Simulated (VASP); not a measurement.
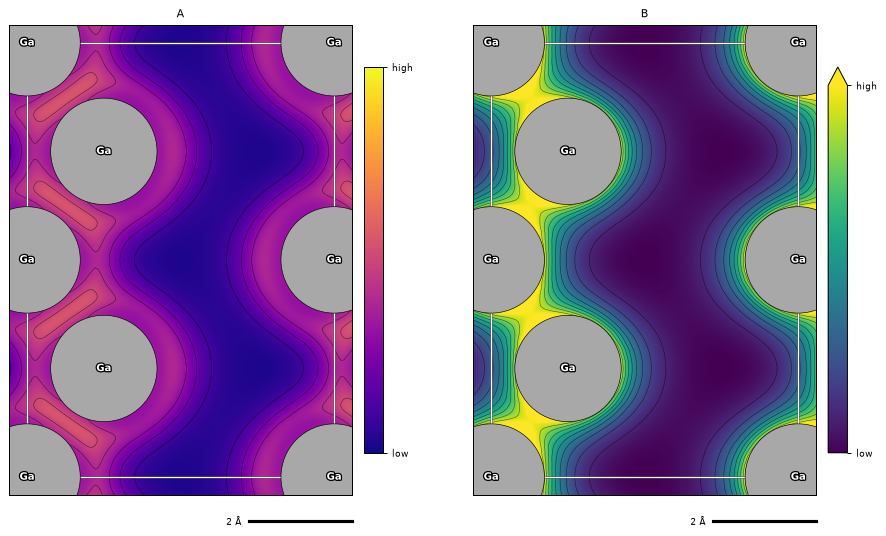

Ga: 2 fields on the (101) plane of the conventional cell, with unlabelled colour scales. Grey discs cover the atomic cores.

Space group Fd-3m; a generated structure, not necessarily the stable one; a base cell at its own volume.

All numbers below come from VASP, Kohn-Sham DFT of a periodic cell, revPBE, VASP PAW PBE potentials, recommended.

**The panels show electron localisation function and valence pseudo-density in some order. Assign them.**

Panel A: electron localisation function. Panel B: valence pseudo-density. From the grid: Ga–Ga (2.57 Å): ρ is about 0.32 e/Å³ halfway; the ELF reaches about 0.55 near the midpoint.

The revPBE single point behind this (2 atoms in its input) took 40 s on one MPI rank of Intel Xeon Platinum 8259CL (Skylake/Cascade Lake). Command: `mpirun -np 1 vasp_std > vasp.out`. The host was shared, so the time is rough.
